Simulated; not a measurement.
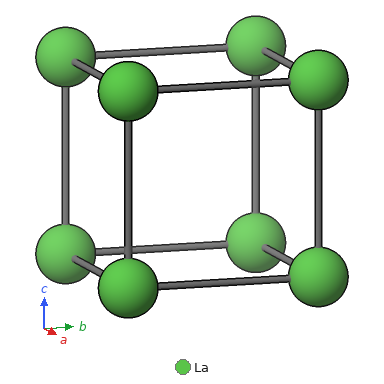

System: La, space group Pm-3m (No. 221). The picture shows the conventional cell.

Starting cell:
```
La
1.0
     3.22215    0.00000    0.00000
     0.00000    3.22215    0.00000
     0.00000    0.00000    3.22215
La
1
Direct
  0.00000 0.00000 0.00000
```

Input of one of the runs behind the figure:
```
crystal:
  lattice:
    - [3.1786013858, 0.0, 0.0]
    - [0.0, 3.1786013858, 0.0]
    - [0.0, 0.0, 3.1786013858]
  atoms:
    - { symbol: La, position: [0.0, 0.0, 0.0] }
hamiltonian:
  xc: pbesol
  pseudopotentials:
    kind: paw
    paw:
      La: "pseudopotentials/La.paw"
basis:
  ecutwfc: 420
  fft_grid_basis: typed
kpoints:
  mp_grid: { grid: [11, 11, 11], shift: [0, 0, 0] }
magnetization:
  spin_polarized: false
scf:
  occupations: { method: fermi_dirac, width: 0.1 }
  lower_state_search: "off"
output:
  stress: true
```

How it was computed, with an electronic-structure code: plane-wave DFT, scalar-relativistic PAW made under PBE with cores redone for the functional, no dispersion; the given relaxed cell is scaled uniformly, energy at zero smearing counts from the unscaled cell, pressure at the given Fermi-Dirac smearing is positive in compression. Level: PBEsol, no spin polarisation.

- wave cutoff: 420 eV
- smearing width: 0.1 eV
- k mesh: 11×11×11

V(given) is 33.45 Å³/atom; the printed pressures vanish at a volume slightly off the minimum of the energy fit, as a finite basis (Pulay stress) and smearing make them.

What does the calculation give for the energy change per atom and pressure against V/V(given)? The V/V(given) takes the values 0.88, 0.92, 0.96, 1.00, 1.04, 1.08, 1.12.

A third-order Birch–Murnaghan fit gives V0 = 33.18 Å³/atom, B0 = 26.9 GPa and B′ = 3.3. The energy change per atom is 41.76 meV at V/V(given) 0.88 and 38.82 meV at 1.12; the lowest computed point is at V/V(given) 1.00 (0.00 meV). The pressure falls from 4.17 GPa at V/V(given) 0.88 to −2.48 GPa at 1.12, and changes sign near 1.00.

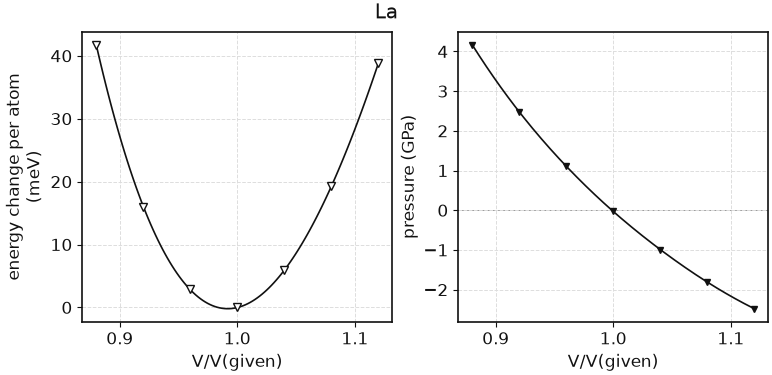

Run times: 7 timed runs behind this (PBEsol equation of state) took 0.57 to 0.81 s of wall time each (median 0.6 s), on 2 threads of Arm Neoverse V2. The hosts were shared, and the program was a development build.
